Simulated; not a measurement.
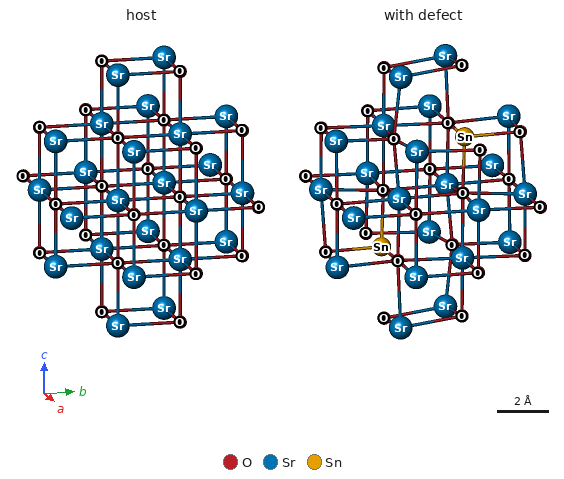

Left: perfect SrO. Right: the same region with a pair of point defects, after relaxing the atoms in a supercell of 64 sites. A ball-and-stick model of the atoms within 5.9 Å of one point, seen slightly off an axis.

Method: DFT, PBEsol, PAW, plane waves. Set-up: plane-wave cutoff 420 eV; k-point mesh 1 × 1 × 1; mesh shifted by (0.25, 0.25, 0.25); no spin polarisation. Fermi-Dirac smearing of 0.01 eV. The axes drawn are those of the host's conventional cell.

> What kind of defect was made?

Two strontium atoms are replaced by tin, the two sites 6.3 Å apart.

The charge state of the cell is 0.

> What does the relaxation do around it?

One site: in the host the Sr atom has 6 O at 2.56 Å; the Sn atom ends with 3 O at 2.25 to 2.27 Å. The other site: in the host the Sr atom has 6 O at 2.56 Å; the Sn atom ends with 3 O at 2.25 to 2.27 Å. Of the host's atoms, an oxygen atom moves furthest from its site, by 0.26 Å. The Sn atom itself moves about 0.25 Å from where it was put, the exact value depending on how a shift of the host is counted. The Sn atom itself moves about 0.25 Å from where it was put, the exact value depending on how a shift of the host is counted.

The PBEsol relaxation behind this (64 atoms in its input) took 10 s of wall time on one NVIDIA GB300 GPU, with 8 threads of Arm Neoverse V2. The command was `dft run in.yaml --threads 8 --pin off --max-ram 118750MiB --runs-dir r --events-out ev --progress --plain --backend cuda --devices 0,`. The machine was shared with other jobs. The program was a development build.
